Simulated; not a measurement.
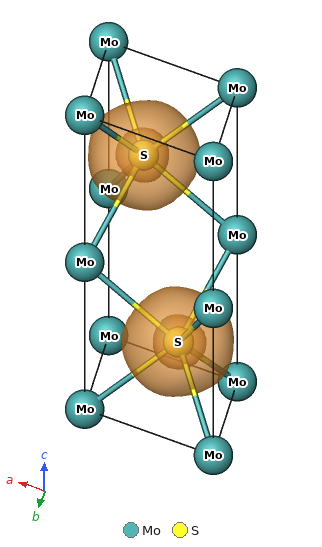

Figure 1: MoS. Isosurface of the ELF at 0.65 (orange), seen at an oblique angle. Core shells and regions of very low density are left out. Sticks mark near contacts.

Space group P6₃/mmc; started from the nickel arsenide prototype, which need not be the ambient phase; computed pressure about 41 GPa in this cell; Hubbard U of 7 eV on Mo d only; the program warned that a lower state may break the symmetry; spin-polarised.

The calculation used an electronic-structure code, DFT PBEsol+U, scalar-relativistic, plane waves, PAW.

Input

```
crystal:
  lattice:
    - [3.190387841, 0.0, 0.0]
    - [-1.5951939205, 2.7629569182, 0.0]
    - [0.0, 0.0, 6.4037196669]
  atoms:
    - { symbol: Mo, position: [0.0, 0.0, 0.0], spin: 3.5 }
    - { symbol: Mo, position: [0.0, 0.0, 0.5], spin: 3.5 }
    - { symbol: S, position: [0.3333333333, 0.6666666667, 0.25] }
    - { symbol: S, position: [0.6666666667, 0.3333333333, 0.75] }
basis:
  ecutwfc: 420
kpoints:
  mp_grid: { grid: [18, 18, 8] }
hamiltonian:
  xc: pbesol
  hubbard: { sites: [{ species: Mo, l: d, u_eff: 7.0 }] }
scf:
  occupations: { method: gaussian, width: 0.05 }
output:
  forces: true
  stress: true
  eigenvalues: true
  populations: true
  write_density: true
  write_potential: true
  elf: true
  volumetric_format: npy
magnetization:
  spin_polarized: true
```

Command:

```sh
dft run input.yaml --threads 1 --pin off --max-ram 2560MiB --backend cpu --events-out ev --progress --plain --runs-dir out
```

Below, planes, directions and counts refer to the conventional cell (a = 3.19 Å, b = 3.19 Å, c = 6.40 Å, α = 90.00°, β = 90.00°, γ = 120.00°).

> Where are the electrons localised?

The ELF exceeds this value in two regions wrapped around S (the valence shell of each), counted in one cell of 4 atoms. Any copies at cell faces, edges or corners count once. Profiles from the grid: Mo–S (2.44 Å): the ELF peaks at about 0.85 in the valence shell of S, 0.8 Å from its nucleus, and is about 0.30 at the midpoint.

> Does the calculation make it a metal, or give it a gap?

It has no gap at the Fermi level in this calculation; for some compounds with open d or f shells that is a failure of the functional, or of the magnetic order tried, and not a property.

Time and hardware: the PBEsol+U single point behind this (4 atoms in its input) took 4.2 min on one thread of Intel Xeon at 2.5 GHz (Skylake/Cascade Lake), with a peak memory of 1.2 GiB. The host was shared, and the program was a development build.
